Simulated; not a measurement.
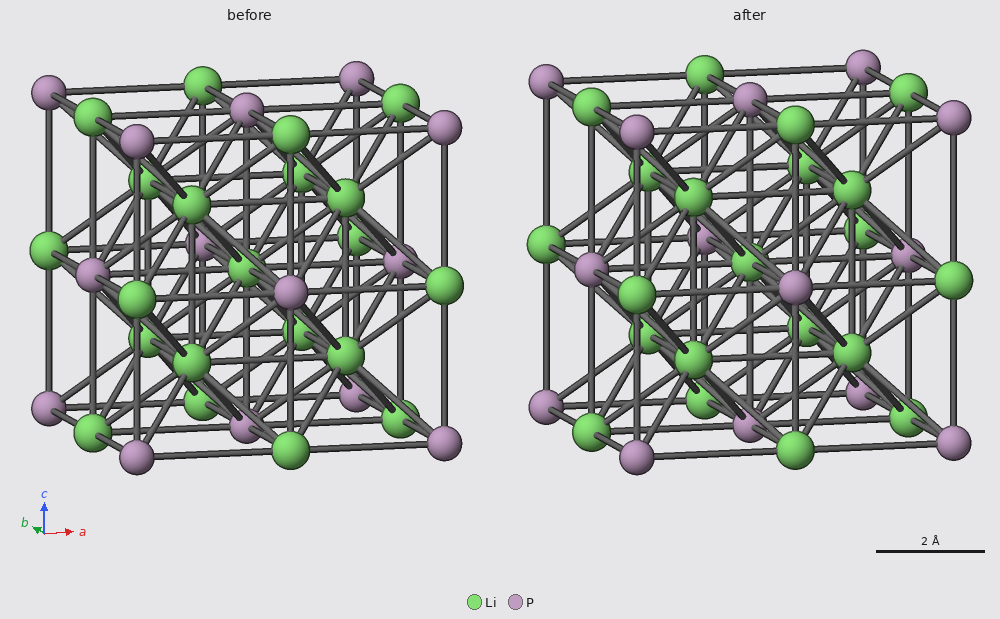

Left: a crystal of Li₃P (a generated structure, set up in Fm-3m) at its r2SCAN-relaxed geometry. Right: the same structure after one change, at the same scale. A ball-and-stick model of the conventional cell (4 times the calculation's cell), seen slightly off an axis. Lengths and directions refer to the drawn axes.

These are results of DFT, r2SCAN, plane waves, PAW, not measurements. Settings: plane-wave cutoff 500 eV; k-point mesh 8 × 8 × 8; occupations fixed; no spin polarisation.

What distinguishes the right structure from the left one?

Answer. All lengths are scaled by +3.0 % (volume +9.3 %). The atoms were relaxed with r2SCAN under that strain, and this is a single point on that geometry.

What does the change do?

Answer. Energy change: +14.2 meV per atom. The pressure goes from 0.0 to −3.5 GPa. All forces vanish by symmetry. Some distances before and after: Li–Li 2.966 → 3.055 Å, Li–P 2.966 → 3.055 Å, Li–Li 2.568 → 2.645 Å, Li–P 2.568 → 2.645 Å. The space group stays Fm-3m (No. 225).

Run times: of two timed runs behind this (r2SCAN single point; inputs of 4 atoms), the shorter needed 1.9 s of wall time and the longer 2.2 s, on 2 threads (processor not recorded). The program was a development build.
